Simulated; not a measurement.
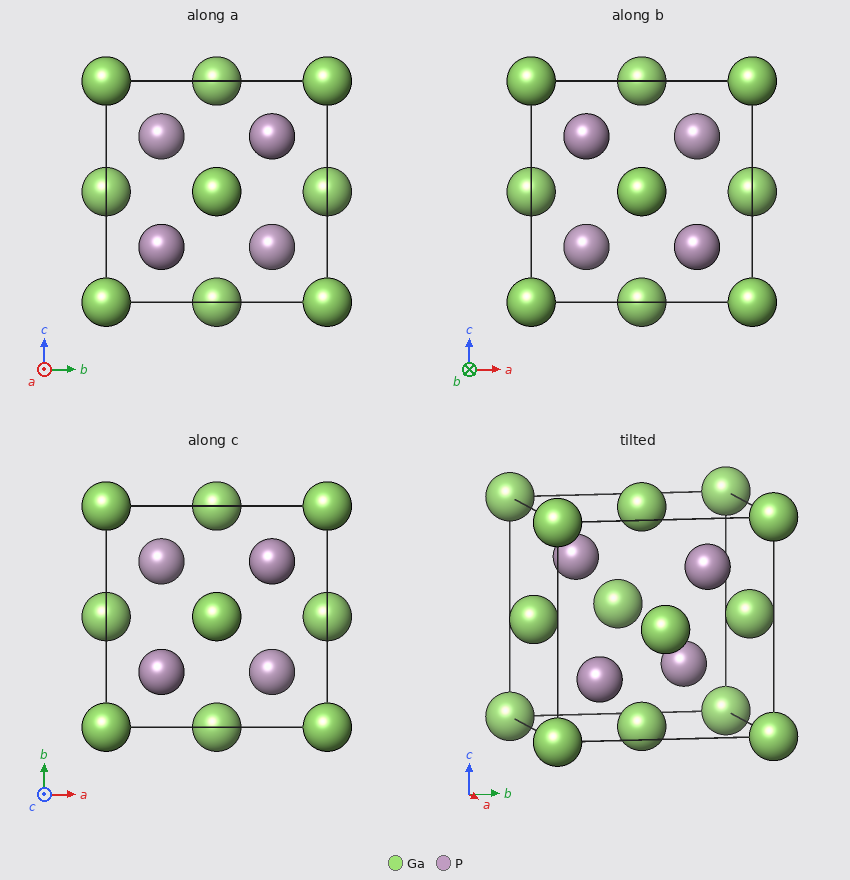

An orthographic spheres-only view of the structure, along the a axis, along the b axis, along the c axis and slightly off an axis. Atoms at the boundary of the conventional unit cell (the box) are drawn once for each face, edge or corner they touch.

Lattice parameters: a = 5.4508 Å, b = 5.4508 Å, c = 5.4508 Å, α = 90.000°, β = 90.000°, γ = 90.000°.

Q: Turn the picture into a CIF in P1 with every atom of the cell.

A:
```cif
data_structure
_symmetry_space_group_name_H-M 'P 1'
_symmetry_Int_Tables_number 1
_cell_length_a 5.4508
_cell_length_b 5.4508
_cell_length_c 5.4508
_cell_angle_alpha 90.000
_cell_angle_beta 90.000
_cell_angle_gamma 90.000
_cell_volume 161.95
loop_
_atom_site_label
_atom_site_type_symbol
_atom_site_fract_x
_atom_site_fract_y
_atom_site_fract_z
_atom_site_occupancy
Ga1 Ga 0.0000 0.0000 0.0000 1
P1 P 0.2500 0.2500 0.7500 1
Ga2 Ga 0.0000 0.5000 0.5000 1
P2 P 0.2500 0.7500 0.2500 1
Ga3 Ga 0.5000 0.0000 0.5000 1
P3 P 0.7500 0.2500 0.2500 1
Ga4 Ga 0.5000 0.5000 0.0000 1
P4 P 0.7500 0.7500 0.7500 1
```

Origin of the cell: a structure type filled with these elements by a generator (whether the compound takes this form wasn't checked). Earlier steps of the study may have refined or changed the cell and positions. It was run through an electronic-structure code as a DFT input.
